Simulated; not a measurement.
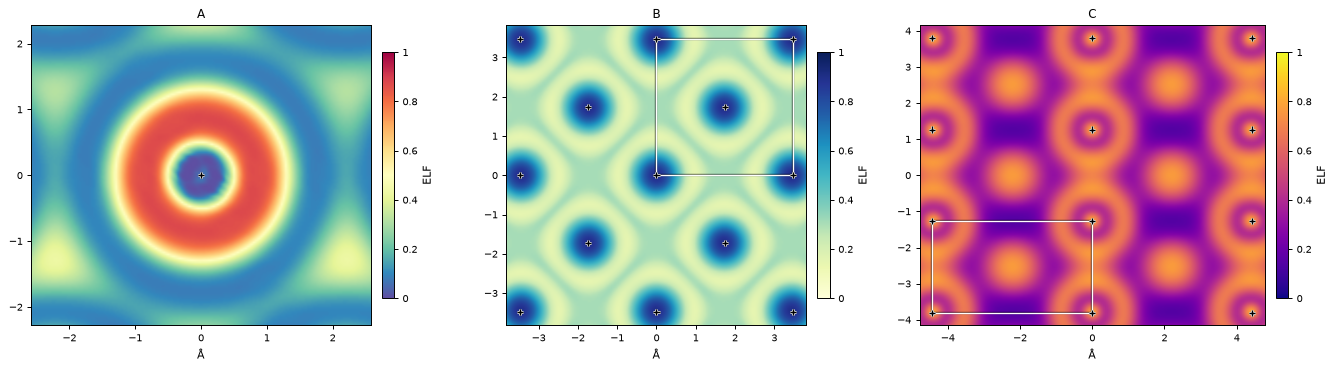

The ELF of 3 systems, each on a plane through atoms (crosses mark nuclei in the plane).

Theory: DFT, revPBE, plane waves (420 eV) with PAW, scalar-relativistic.

System 1: Fe, the (010) plane of the conventional cell. Space group Fm-3m; set up as Fe, fcc; a generated structure, not necessarily the stable one; a base cell at its own volume; computed without spin polarisation.

```
Fe
1.0
     3.46875    0.00000    0.00000
     0.00000    3.46875    0.00000
     0.00000    0.00000    3.46875
Fe
4
Direct
  0.00000 0.00000 0.00000
  0.50000 0.50000 0.00000
  0.50000 0.00000 0.50000
  0.00000 0.50000 0.50000
```

System 2: Si, the (100) plane of the conventional cell. Space group P6/mmm; set up as Si, omega (AlB2-type); a generated structure, not necessarily the stable one; changed on purpose from its base cell (volume × 0.96); computed pressure about 4 GPa in this cell.

System 3: Ba, the (001) plane of the conventional cell. Space group P6₃/mmc; set up as Ba, dhcp; a generated structure, not necessarily the stable one; changed on purpose from its base cell (volume × 0.92).

```
Ba
1.0
     4.45488    0.00000    0.00000
    -2.22744    3.85804    0.00000
     0.00000    0.00000   14.55637
Ba
4
Direct
  0.00000 0.00000 0.00000
  0.00000 0.00000 0.50000
  0.33333 0.66667 0.25000
  0.66667 0.33333 0.75000
```

Question: Which map belongs to which system?

Answer: Panel A is system 3, Ba: the plane holds Ba. Panel B is system 1, Fe: the plane holds Fe. Fe–Fe (2.45 Å): the ELF is about 0.30 at the midpoint: no shared electron pair shows on this line. Panel C is system 2, Si: the plane holds Si. Si–Si (2.54 Å): the ELF peaks at about 0.75 between the atoms.

Time and hardware: 3 timed runs behind this (revPBE equation of state) took 1.3 to 4.2 s of wall time each, on 2 threads (processor not recorded). The program was a development build.
